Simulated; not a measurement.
System: zincblende KI, space group F-43m, 2 atoms in the primitive cell, relaxed with r2SCAN; cubic a = 7.932 Å. Starting point: PBE, built-in PAW set, no spin polarisation, no spin-orbit coupling, 4×4×4 k mesh, 420 eV cutoff, fixed occupations. Many-body step: G0W0 with empty bands 372, screening cutoff 120 eV and frequency treatment contour deformation.

In PBE the smallest gap over these k points is 3.93 eV, with direct gaps of 3.93 eV at Γ, 5.35 eV at X and 5.67 eV at W.

What does G0W0 give?

Over the k points that were corrected, the smallest gap goes from 3.93 eV in PBE (direct at Γ) to 6.37 eV in G0W0 (direct at Γ), a change of +2.44 eV (+62 %). Counted from the valence top, the lowest empty level moves by +2.44 eV at Γ, +2.50 eV at X and +2.58 eV at W; over the 8 points that were corrected the shifts run from +2.44 to +2.60 eV: a spread of 0.16 eV on a mean of 2.52 eV, so one scissor shift describes this level well. Only two empty levels a point were corrected, so a higher one could drop under them. The quasiparticle weight (renormalisation factor) lies between 0.80 and 0.87 for the top filled and first empty levels.

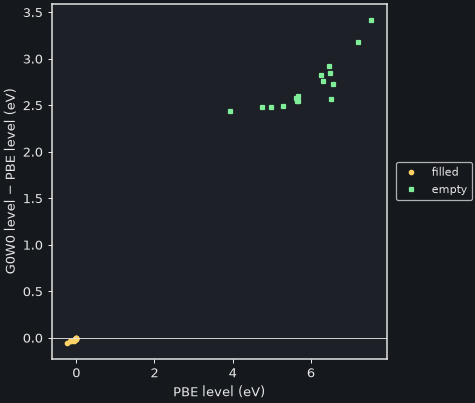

Change of each level from PBE to G0W0 against its PBE energy, both sets counted from their own valence top.

| k point | PBE direct gap (eV) | G0W0 direct gap (eV) |
| --- | --- | --- |
| Γ | 3.93 | 6.37 |
| X | 5.35 | 7.87 |
| W | 5.67 | 8.29 |

Spin-orbit coupling is left out, which matters for I. The k mesh is thin for GW. The usual form of KI is rocksalt. Bands, cutoffs and mesh are finite, so these values aren't at the basis limit.

Timing: the run behind this (2 atoms in its input) needed 3.7 min of wall time on 2 threads of Arm Neoverse V1, with a peak memory of 1.2 GiB. Launch command: `dft run input.yaml --threads 2 --pin off --max-ram 2211MiB --backend cpu --events-out ev --progress --plain --runs-dir out`. The host was shared, so the time is rough. The program was a development build.
